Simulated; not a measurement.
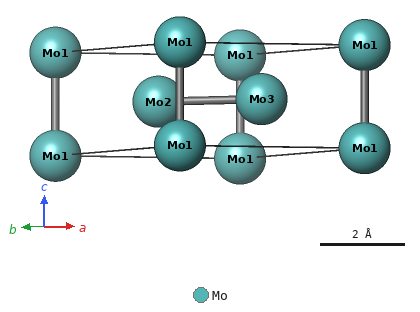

Figure 1. The structure (ball-and-stick view of the cell of the calculation, seen at an oblique angle; atoms are numbered from 1 in the order of the input). Near neighbours in the crystal (not all of them lie inside the picture): Mo has 2 Mo at 2.46 Å; Mo has 5 Mo at 2.46 to 2.59 Å.

# Mo: a changed input and its effect

System: Mo (P6/mmm, 3 atoms in the cell).
Method of run 1: DFT, revPBE, plane waves (420 eV) with PAW, scalar-relativistic, no spin polarisation.

Text and figures count atoms from 1; the logs count them from 0 in places.

## The input, run 1
```yaml
crystal:
  lattice:
    - [4.4887419429, 0.0, 0.0]
    - [-2.2443709714, 3.8873645536, 0.0]
    - [0.0, 0.0, 2.4643758857]
  atoms:
    - { symbol: Mo, position: [0.0, 1.0, 0.0] }
    - { symbol: Mo, position: [0.3333333333, 0.6666666667, 0.5] }
    - { symbol: Mo, position: [0.6666666667, 0.3333333333, 0.5] }
hamiltonian:
  xc: revpbe
  pseudopotentials:
    kind: paw
    paw:
      Mo: "pseudopotentials/Mo.paw"
basis:
  ecutwfc: 420
  fft_grid_basis: typed
kpoints:
  mp_grid: { grid: [9, 9, 14], shift: [0, 0, 0] }
magnetization:
  spin_polarized: false
scf:
  occupations: { method: fermi_dirac, width: 0.1 }
  lower_state_search: "off"
output:
  stress: true
```

Hardware: 2 threads of an Arm (aarch64) CPU, shared host.

## Output, shortened to warnings, some set-up lines, iterations and results (run 1)
```
Basis set: ecut = 420 eV, 855 PW (Γ)
Symmetry: 24 space group operations
k-points: 96 of 1134
Initial density: superposition of atomic densities (neutral atoms: chi_scale 0, normalization atom), corrected by the library's trained network
[...]
SCF iter   1: F=—  HF=-14881.276074 eV  |F-HF|=—  |Δ(HF+E_count)|=         —  Δρ=1.26e-2  dr2=1.41e-1  ethr=1.77e-3  ⟨swp⟩=5.1  Hψ=10418  notcnv=0
SCF iter   2: F=—  HF=-14881.270731 eV  |F-HF|=—  |Δ(HF+E_count)|=   5.34e-3  Δρ=9.34e-3  dr2=8.86e-2  ethr=3.37e-4  ⟨swp⟩=1.0  Hψ=3264  notcnv=0
SCF iter   3: F=—  HF=-14881.261480 eV  |F-HF|=—  |Δ(HF+E_count)|=   9.25e-3  Δρ=1.21e-3  dr2=4.43e-4  ethr=2.11e-4  ⟨swp⟩=1.8  Hψ=2748  notcnv=0
SCF iter   4: F=—  HF=-14881.261330 eV  |F-HF|=—  |Δ(HF+E_count)|=   1.51e-4  Δρ=4.01e-4  dr2=4.29e-5  ethr=1.05e-6  ⟨swp⟩=2.4  Hψ=4551  notcnv=0
SCF iter   5: F=—  HF=-14881.261335 eV  |F-HF|=—  |Δ(HF+E_count)|=   5.17e-6  Δρ=1.63e-4  dr2=7.58e-6  ethr=1.02e-7  ⟨swp⟩=1.2  Hψ=2568  notcnv=0
SCF iter   6: F=—  HF=-14881.261335 eV  |F-HF|=—  |Δ(HF+E_count)|=   4.76e-7  Δρ=3.66e-5  dr2=3.34e-7  ethr=1.80e-8  ⟨swp⟩=2.6  Hψ=4095  notcnv=0
SCF iter   7: F=-14881.261335 eV  HF=-14881.261335 eV  |F-HF|=1.88e-9  |Δ(HF+E_count)|=   2.66e-8  Δρ=4.91e-6  dr2=5.75e-9  ethr=2.38e-10  ⟨swp⟩=4.0  Hψ=7944  notcnv=0
SCF 1 converged in 7 iterations: F = -14881.261335 eV  dr2 = 5.75e-9
SCF converged after 7 iterations
Free energy (F): -14881.261335 eV
Harris-Foulkes:  -14881.261335 eV  (|F-HF|=1.88e-9)
Internal energy: -14881.147922 eV  (E = F + TS)
E sigma→0 (E₀):  -14881.204629 eV
Entropy (-TS):   -0.113413 eV (-37.804 meV/atom)
Fermi energy:    23.182006 eV
--- Per-component energies (eV) ---
  E_band       = -71.189630
  E_kinetic    = 1339.876748
  E_local      = -2195.624031  (includes V_loc(G=0)·N_el)
  E_nonlocal   = 431.167449
  E_hartree    = 740.307973
  E_xc         = -555.607391
  E_vxc        = -693.475080  (∫ρ·V_xc dr)
  E_paw        = -9620.826440  (= ΣΔE_a)
  E_vpaw       = -433.753561  (= ΣTr[D̂ρ^β])
  E_aug_tail   = 0.000139  (compensation charges beyond the density's cutoff)
  E_ewald      = -5020.245605
  E_core_change = -0.196764  (= ΣΔE_core)
  E_smearing   = -0.113413  (= −TS)
  E_closure    = 0.000000  (closes the sum)
  Σ components = -14881.261335   (vs F -14881.261335, Δ=0.00e0)
--- Stress (GPa, compression-positive) ---
       37.250111      -0.000000       0.000000
       -0.000000      37.250111       0.000000
        0.000000       0.000000      40.658647
  P = ⅓ Tr σ = 38.3863 GPa (383.863 kbar)
```

For run 2 the input was changed thus:
```diff
-    - [4.4887419429, 0.0, 0.0]
-    - [-2.2443709714, 3.8873645536, 0.0]
-    - [0.0, 0.0, 2.4643758857]
+    - [4.620838878, 0.0, 0.0]
+    - [-2.310419439, 4.0017638551, 0.0]
+    - [0.0, 0.0, 2.5368987675]
```

How does run 2 compare with run 1?

With the same functional and potentials, run 2 lies 190.0 meV per atom lower. The pressure goes from 38.39 to 10.29 GPa. The volume per atom goes from 14.33 to 15.64 Å³. The number of SCF iterations is the same. The plane waves at Γ go from 855 to 915.

## Output, shortened to warnings, some set-up lines, iterations and results (run 2)
```
Basis set: ecut = 420 eV, 915 PW (Γ)
Symmetry: 24 space group operations
k-points: 96 of 1134
Initial density: superposition of atomic densities (neutral atoms: chi_scale 0, normalization atom), corrected by the library's trained network
[...]
SCF iter   1: F=—  HF=-14881.845035 eV  |F-HF|=—  |Δ(HF+E_count)|=         —  Δρ=1.18e-2  dr2=1.45e-1  ethr=1.77e-3  ⟨swp⟩=5.0  Hψ=9880  notcnv=0
SCF iter   2: F=—  HF=-14881.840477 eV  |F-HF|=—  |Δ(HF+E_count)|=   4.56e-3  Δρ=8.89e-3  dr2=9.30e-2  ethr=3.46e-4  ⟨swp⟩=1.0  Hψ=3264  notcnv=0
SCF iter   3: F=—  HF=-14881.831526 eV  |F-HF|=—  |Δ(HF+E_count)|=   8.95e-3  Δρ=1.25e-3  dr2=4.87e-4  ethr=2.21e-4  ⟨swp⟩=1.6  Hψ=2723  notcnv=0
SCF iter   4: F=—  HF=-14881.831372 eV  |F-HF|=—  |Δ(HF+E_count)|=   1.53e-4  Δρ=4.01e-4  dr2=4.64e-5  ethr=1.16e-6  ⟨swp⟩=2.0  Hψ=4297  notcnv=0
SCF iter   5: F=—  HF=-14881.831374 eV  |F-HF|=—  |Δ(HF+E_count)|=   2.10e-6  Δρ=1.39e-4  dr2=5.69e-6  ethr=1.10e-7  ⟨swp⟩=2.6  Hψ=3867  notcnv=0
SCF iter   6: F=—  HF=-14881.831375 eV  |F-HF|=—  |Δ(HF+E_count)|=   6.15e-7  Δρ=2.65e-5  dr2=2.14e-7  ethr=1.35e-8  ⟨swp⟩=2.5  Hψ=3758  notcnv=0
SCF iter   7: F=-14881.831375 eV  HF=-14881.831375 eV  |F-HF|=6.48e-10  |Δ(HF+E_count)|=   1.57e-8  Δρ=3.59e-6  dr2=2.79e-9  ethr=2.38e-10  ⟨swp⟩=4.0  Hψ=7904  notcnv=0
SCF 1 converged in 7 iterations: F = -14881.831375 eV  dr2 = 2.79e-9
SCF converged after 7 iterations
Free energy (F): -14881.831375 eV
Harris-Foulkes:  -14881.831375 eV  (|F-HF|=6.48e-10)
Internal energy: -14881.707980 eV  (E = F + TS)
E sigma→0 (E₀):  -14881.769677 eV
Entropy (-TS):   -0.123395 eV (-41.132 meV/atom)
Fermi energy:    20.971402 eV
--- Per-component energies (eV) ---
  E_band       = -159.799034
  E_kinetic    = 1327.206088
  E_local      = -2383.556344  (includes V_loc(G=0)·N_el)
  E_nonlocal   = 428.848990
  E_hartree    = 793.653678
  E_xc         = -551.619153
  E_vxc        = -688.003440  (∫ρ·V_xc dr)
  E_paw        = -9619.313876  (= ΣΔE_a)
  E_vpaw       = -431.603308  (= ΣTr[D̂ρ^β])
  E_aug_tail   = 0.000143  (compensation charges beyond the density's cutoff)
  E_ewald      = -4876.730742
  E_core_change = -0.196764  (= ΣΔE_core)
  E_smearing   = -0.123395  (= −TS)
  E_closure    = -0.000000  (closes the sum)
  Σ components = -14881.831375   (vs F -14881.831375, Δ=0.00e0)
--- Stress (GPa, compression-positive) ---
       10.316249       0.000000       0.000000
       -0.000000      10.316249       0.000000
        0.000000       0.000000      10.238547
  P = ⅓ Tr σ = 10.2903 GPa (102.903 kbar)
```

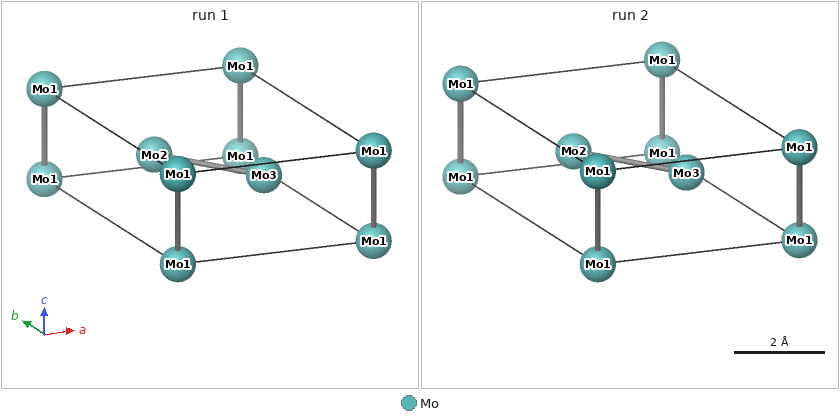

Figure 2. The two input geometries at one scale (ball-and-stick view of the cell of the calculation, seen at an oblique angle). No atom moves by more than 0.005 Å relative to the cell. The drawn cell changes as follows: a = b 4.489 → 4.621 Å (+2.9 %), c 2.464 → 2.537 Å (+2.9 %); the volume changes by +9.1 %. Among the contacts that change: Mo2–Mo3 2.592 → 2.668 Å, Mo1–Mo1 2.464 → 2.537 Å.

## The two runs side by side

| quantity | run 1 | run 2 |
| --- | --- | --- |
| outcome | converged | converged |
| free energy per atom (eV) | −4960.4204 | −4960.6105 |
| energy per atom, smearing taken to zero (eV) | −4960.4015 | −4960.5899 |
| pressure (GPa) | 38.39 | 10.29 |
| volume per atom (Å³) | 14.33 | 15.64 |
| SCF iterations | 7 | 7 |
| irreducible k-points | 96 | 96 |
| plane waves at Γ | 855 | 915 |
| wall time (shared host) | 2.6 s | 2.7 s |

For run 1: The cell is under a pressure of 38 GPa at this level, so it is not at its volume of zero pressure. For run 2: The cell is under a pressure of 10.3 GPa at this level, so it is not at its volume of zero pressure.
